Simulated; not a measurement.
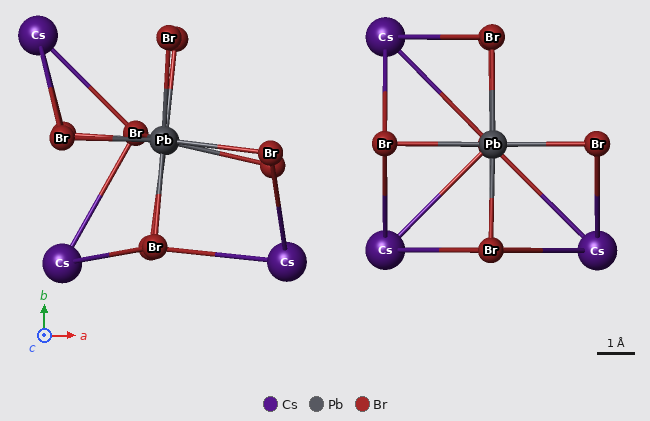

Two geometries of a defect cell of composition Cs₇Pb₈Br₂₃, drawn at one scale. One is the start of a relaxation, the other its converged end. A ball-and-stick model of the atoms within 5.8 Å of the atom that moves most (axes of the cell of the calculation), seen along the c axis.

These are results of DFT, PBEsol, PAW, plane waves, not measurements. Settings: plane-wave cutoff 420 eV; k-point mesh 1 × 1 × 1; mesh shifted by (0.25, 0.25, 0.25); no spin polarisation; atoms relaxed in a fixed cell; force threshold 0.03 eV/Å; at most 80 steps.

**Which one is relaxed?**

The left one is the relaxed one. A Br atom moves most: 0.89 Å along [−3 1 0]. Largest moves by element: Br 0.89 Å, Cs 0.63 Å, Pb 0.25 Å. The cell stays as it was. Some distances before and after: Br–Cs 4.176 → 5.509 Å, Br–Cs 4.145 → 5.266 Å, Br–Cs 4.126 → 5.027 Å, Br–Cs 4.165 → 5.032 Å. Near contacts open: Br–Cs (4.18 → 5.51 Å). Among the angles between lasting bonds that change: Pb–Br–Pb 177.8° → 146.8°, Br–Pb–Br 178.2° → 156.4°, Br–Pb–Br 92.1° → 113.1°. After 16 geometry steps the energy has fallen by 0.992 eV per cell of the calculation. Largest force component: 0.63 eV/Å at the start, 0.03 eV/Å at the end.

The PBEsol relaxation behind this (38 atoms in its input) took 19 s of wall time on one NVIDIA GB300 GPU, with 8 threads of Arm Neoverse V2. Command: `dft run in.yaml --threads 8 --pin off --max-ram 118750MiB --runs-dir r --events-out ev --progress --plain --backend cuda --devices 0,`. The host was shared, so the time is rough. The program was a development build.
